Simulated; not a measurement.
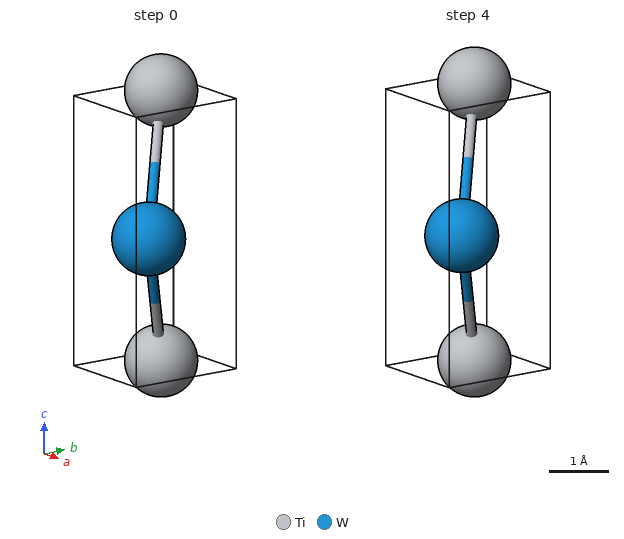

The structure of solid TiW (a generated structure, set up in P-6m2) (coarse preliminary run) before (left) and after (right) a relaxation, at one scale.

The picture is a ball-and-stick view of the cell of the calculation, seen slightly off an axis.

All numbers below come from an electronic-structure code, DFT PBE, scalar-relativistic, plane waves, PAW.

Input
```yaml
crystal:
  lattice:
    - [2.79943355, 0.0, 0.0]
    - [-1.39971677, 2.42438057, 0.0]
    - [0.0, 0.0, 4.65511409]
  atoms:
    - { symbol: Ti, position: [0.33333333, 0.66666667, 0.0] }
    - { symbol: W, position: [0.66666667, 0.33333333, 0.5] }
basis:
  ecutwfc: 420
kpoints:
  mp_grid: { grid: [6, 6, 4] }
hamiltonian:
  xc: pbe
scf:
  occupations: { method: gaussian, width: 0.1 }
  lower_state_search: "off"
output:
  forces: true
  stress: true
  eigenvalues: true
relax:
  adjacent_minimum: "off"
  f_tol: 0.04
  max_steps: 70
  cell: { stress_tol: 0.4 }
```

Command:
```bash
dft run input.yaml --threads 1 --pin off --max-ram 2560MiB --backend cpu --events-out ev --progress --plain --runs-dir out
```

### What changed between the two?

No atom moves by more than 0.005 Å relative to the cell. Cell: a = b 2.799 → 2.838 Å (+1.4 %), c 4.655 → 4.772 Å (+2.5 %). Volume +5.3 %. Some distances before and after: Ti1–W2 2.834 → 2.894 Å, Ti1–Ti1 2.799 → 2.838 Å, W2–W2 2.799 → 2.838 Å. The space group stays P-6m2 (No. 187). Over 2 accepted moves (4 points after the start) the energy falls by 27.6 meV per atom. All forces vanish by symmetry, so only the cell relaxes. Pressure: 10.72 GPa at the start and −0.10 GPa at the end. The line search rejected the trial step at point 1 of the run, counted from 0. At 1 point the geometry stayed and the basis and grid were re-selected for the new cell (energy shift of 0.2 meV per atom at most each time).

Limits of the set-up: the k-point mesh may be coarse for a cell with partly filled bands.

The PBE cell relaxation behind this (2 atoms in its input) took 3.5 s (wall time) on one thread of AMD EPYC 9R45 (Zen 5), with a peak memory of 0.35 GiB. The host was shared, so the time is rough. The program was a development build.
